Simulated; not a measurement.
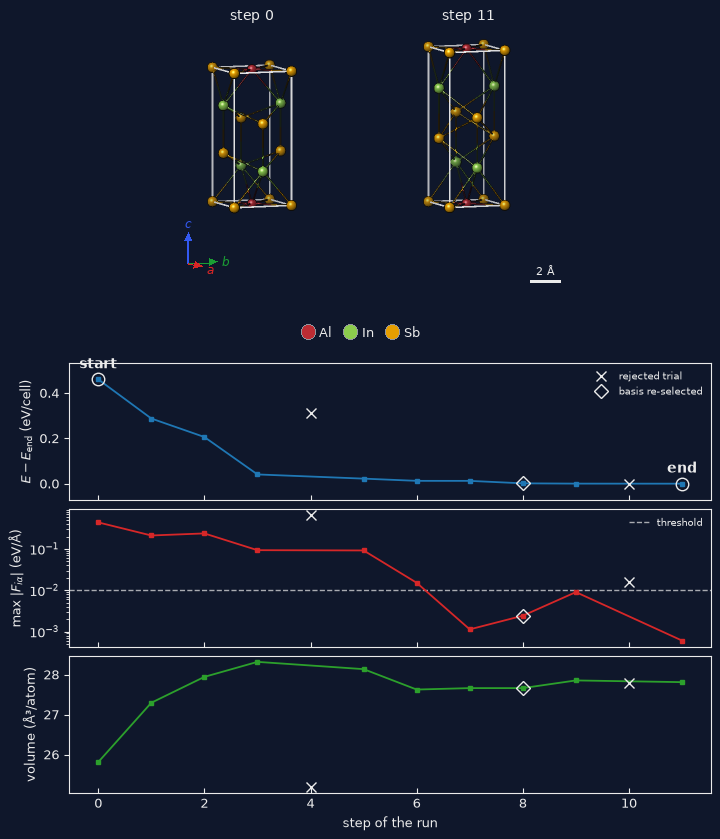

First and last geometry of a relaxation of a crystal of AlIn2Sb3 (a generated structure, set up in P-4m2), with the history of the run. Style: ball-and-stick. Shown: the cell of the calculation, slightly off an axis.

Theory: DFT PBE, scalar-relativistic, plane waves, PAW.

The input:
```yaml
crystal:
  lattice:
    - [4.12509057, 0.0, 0.0]
    - [0.0, 4.12509057, 0.0]
    - [0.0, 0.0, 9.10034303]
  atoms:
    - { symbol: Al, position: [0.5, 0.5, 0.0] }
    - { symbol: In, position: [0.5, 0.0, 0.73919302] }
    - { symbol: In, position: [0.0, 0.5, 0.26080698] }
    - { symbol: Sb, position: [0.5, 0.0, 0.38377401] }
    - { symbol: Sb, position: [0.0, 0.5, 0.61622599] }
    - { symbol: Sb, position: [0.0, 0.0, 0.0] }
basis:
  ecutwfc: 420
kpoints:
  mp_grid: { grid: [10, 10, 4] }
hamiltonian:
  xc: pbe
scf:
  occupations: { method: gaussian, width: 0.1 }
output:
  forces: true
  stress: true
  eigenvalues: true
relax:
  adjacent_minimum: "off"
  f_tol: 0.01
  max_steps: 80
  cell: { stress_tol: 0.05 }
```

Run as
```bash
dft run input.yaml --threads 1 --pin off --max-ram 2560MiB --backend cpu --events-out ev --progress --plain --runs-dir out
```

Q: What do the curves and the structures tell?

A: The run was cut off at its time limit before the relaxation converged, so the last structure is only a point on the way. The energy falls by 0.460 eV per cell of the calculation in 8 accepted moves (11 points after the start). Largest force component: 0.44 eV/Å at the start, 0.0006 eV/Å at the end. The pressure goes from 1.90 to 0.00 GPa. The line search rejected the trial steps at points 4, 10 of the run, counted from 0. The SCF was repeated once at an unchanged geometry on a basis and grid sized afresh for the cell, which shifted the energy by 10.9 meV per cell of the calculation at most. The largest moves relative to the cell, 0.47 Å, are those of Sb4 and Sb5. Sb5 goes along −c. By element the largest moves are Sb 0.47 Å, In 0.13 Å. Al stays in place. The drawn cell changes as follows: a = b 4.125 → 3.986 Å (−3.4 %), c 9.100 → 10.503 Å (+15.4 %); the volume changes by +7.8 %. Near-neighbour distances that change, for instance: Sb4–Sb5 3.603 → 3.198 Å, In2–Sb5 3.124 → 3.392 Å, In2–Sb4 3.234 → 3.397 Å, In2–Sb6 3.144 → 3.283 Å. Among the angles between lasting bonds that change: In2–Sb5–In2 138.0° → 112.4°, In2–Sb5–In3 111.0° → 123.8°, In2–Sb5–In2 82.6° → 72.0°. The space group stays P-4m2 (No. 115). The run took 21 min on 1 thread of Intel(R) Xeon(R) Processor @ 2.50GHz (Skylake/Cascade Lake) (shared host), peak memory 0.63 GiB.
